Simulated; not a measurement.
System: Cd.

```xyz
8
Lattice="6.6239 0.0000 0.0000 0.0000 6.6239 0.0000 0.0000 0.0000 6.6239" Properties=species:S:1:pos:R:3 pbc="T T T"
Cd    3.3119    0.0000    0.0000
Cd    0.0000    3.3119    0.0000
Cd    0.0000    0.0000    3.3119
Cd    3.3119    3.3119    3.3119
Cd    4.9679    1.6560    1.6560
Cd    1.6560    4.9679    1.6560
Cd    1.6560    1.6560    4.9679
Cd    4.9679    4.9679    4.9679
```

Space group Fd-3m.

All numbers below come from DFT, PBE, PAW with the program's default frozen-core files, scalar-relativistic.

> What will maps of the valence pseudo-density and electron localisation function show?

Cd–Cd (2.87 Å): ρ is about 0.23 e/Å³ halfway; the ELF is about 0.25 at the midpoint (no shared electron pair shows on this line).

> Does the calculation make it a metal, or give it a gap?

It has no gap at the Fermi level in this calculation.

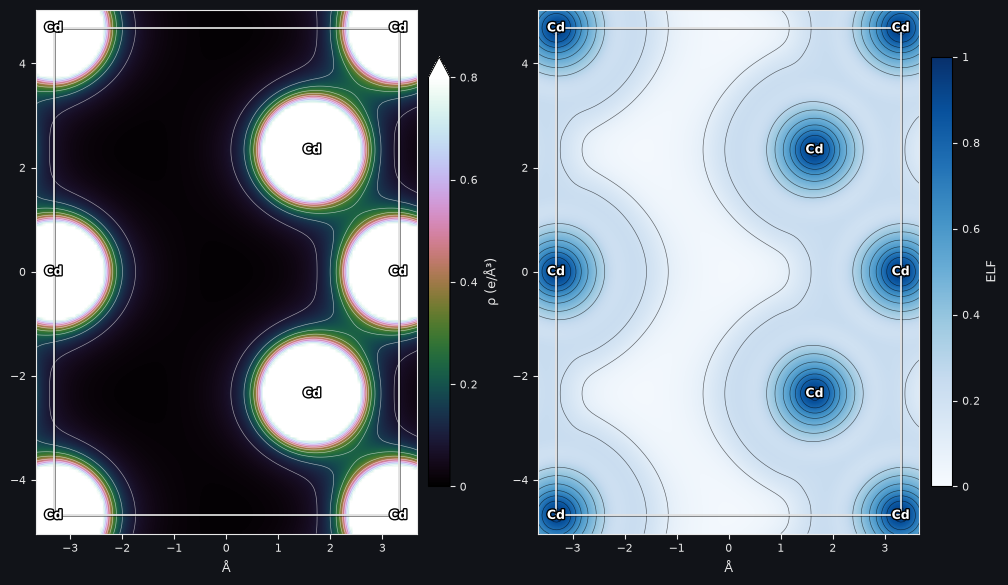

Computed valence pseudo-density and electron localisation function on the (101) plane of the conventional cell, in this order. 

Core electrons are frozen (PAW), and the valence fields are smoothed inside the atomic spheres.

Time and hardware: the run behind this (2 atoms in its input) took 5.4 s on one thread of Arm Neoverse V1. The command was `dft run input.yaml --threads 1 --pin off --max-ram 2048MiB --backend cpu --events-out ev --progress --plain --runs-dir out`. The host was shared, and the program was a development build.
